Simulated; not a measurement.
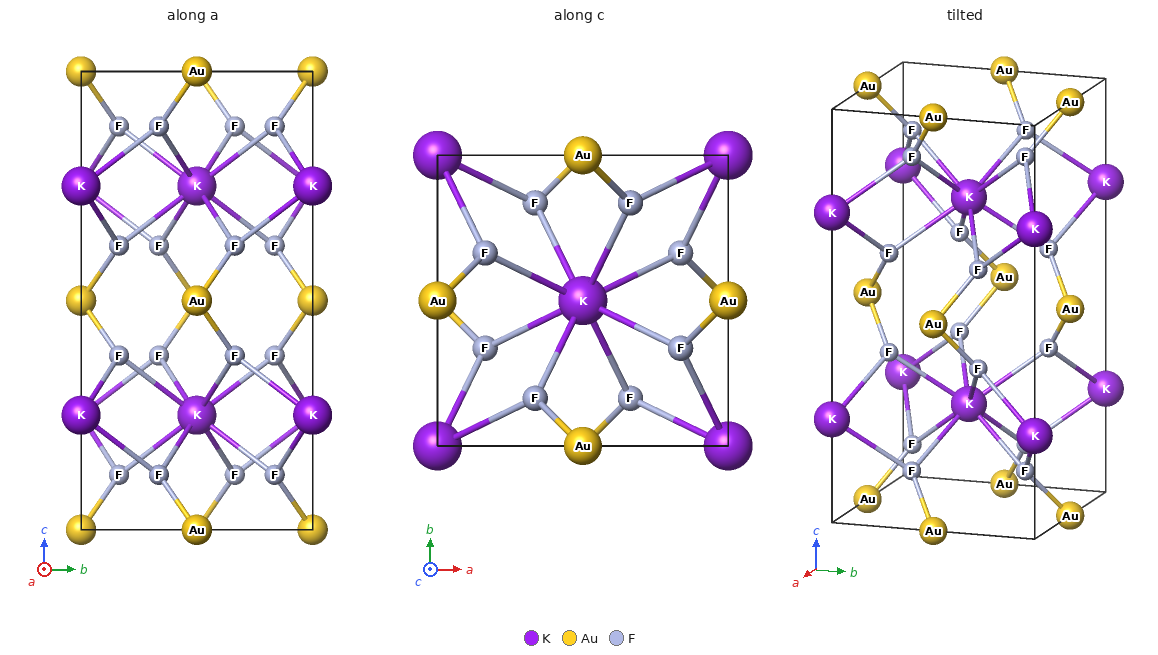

Ball-and-stick drawing of the structure, looking along the a axis, along the c axis and slightly off an axis. The parallelepiped is the conventional unit cell.

Bonds shown: Au–F up to 2.40 Å, F–K up to 3.29 Å (cut-off distances).

Question: Count the atoms and give the formula.

Answer: KAuF4. The cell holds 4 K, 4 Au, 16 F, counting shared atoms by their share.

Question: Give the crystal system and centring.

Answer: Body-centred tetragonal.

Question: What is the coordination of K?

Answer: Each K has eight F.

Question: How many neighbours does F have, and of what kind?

Answer: Two K and one Au.

Question: How far does the bonding extend?

Answer: With all bonds counted the structure is a three-dimensional framework. Leaving out the bonds to K, what remains is separate AuF4 groups.

It derives from a structure as deposited in the Crystallography Open Database. The cell was then strained or its atoms displaced on purpose. It was the input of a calculation with the program.

At this level of theory the cell isn't at rest (compressed, at 8 GPa), so its distances can differ from those at equilibrium, the more so the softer the solid.

The run behind this (12 atoms in its input) took 20 s of wall time on one thread of Arm Neoverse V1, with a peak memory of 0.6 GiB. Launch command: `dft run input.yaml --threads 1 --pin off --max-ram 3072MiB --backend cpu --events-out ev --progress --plain --runs-dir out`. The host was shared, and the program was a development build.
